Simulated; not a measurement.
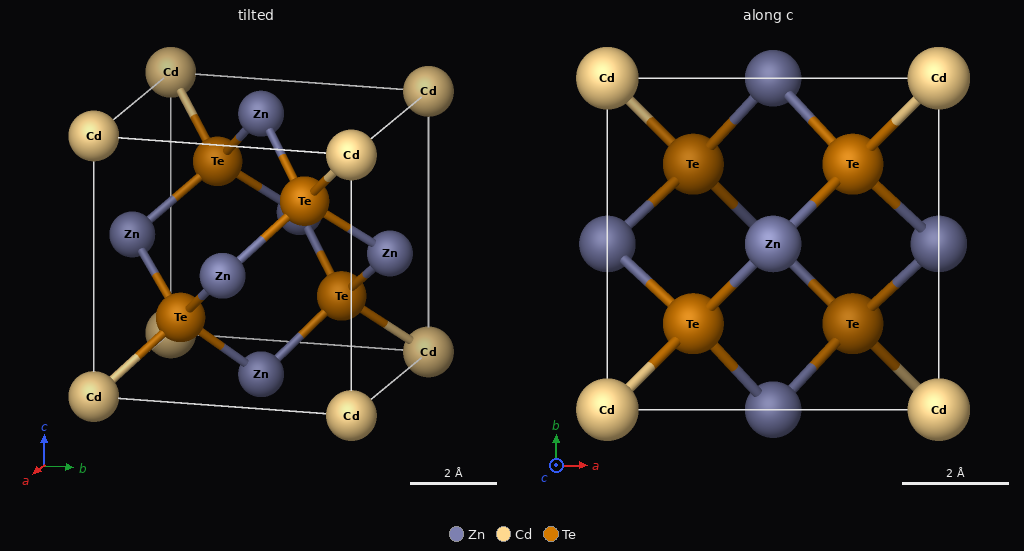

Ball-and-stick drawing of the structure, looking slightly off an axis and along the c axis. The wireframe shows the conventional unit cell. Cell: a = 6.29 Å, b = 6.29 Å, c = 6.29 Å, α = 90.00°, β = 90.00°, γ = 90.00°.

Its origin is a structure type filled with these elements by a generator (whether the compound takes this form wasn't checked). Earlier steps of the study, as a rule a relaxation of our own, may have changed the cell and positions, so they can lie some per cent off the listed ones. It went into a calculation with the program.

**Give a description of the structure.**

The material is Zn$_{3}$CdTe$_{4}$. The symmetry is that of P-43m (No. 215), on a primitive cubic lattice. Content of the cell: 3 Zn, 1 Cd, 4 Te (Z = 1). The coordination shell of Zn holds four Te in a tetrahedral arrangement at about 2.7 Å. Cd sits among four Te in a tetrahedral arrangement at about 2.8 Å. Each Te has three Zn and one Cd in a tetrahedral arrangement (about 2.7 Å to Zn, 2.8 Å to Cd). The bonds build a three-dimensional framework.

Method used: unnamed code, DFT PBE, scalar-relativistic, plane waves, PAW. It ran with E_cut = 420 eV, k-grid 4×4×4, Gaussian smearing of 0.02 eV, no spin polarisation.

**Predict the gap.**

A semiconductor at this level, with a gap of 0.89 eV, direct.

**State the Bader charges by element.**

Zn +0.53 e; Cd +0.50 e; Te -0.52 e.

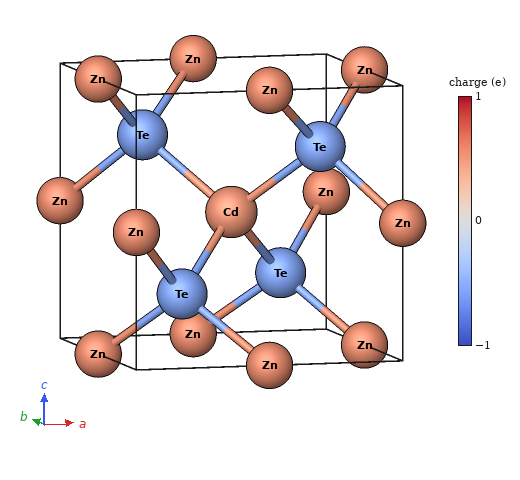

The atoms coloured by those charges. The run's cell of 8 atoms is drawn, so axes and origin can differ from the first picture.

**Is this an equilibrium geometry for the method given?**

Yes. The largest force is 0.01 eV/Å. The pressure is 0.0 GPa, close to zero.

Timing: the PBE single point behind this (8 atoms in its input) needed 66 s of wall time on 4 threads of Arm Neoverse V1, with a peak memory of 1.4 GiB. The command was `dft run input.yaml --threads 4 --pin off --max-ram 8192MiB --backend cpu --events-out ev --progress --plain --runs-dir out`. The host was shared, so the time is rough. The program was a development build.
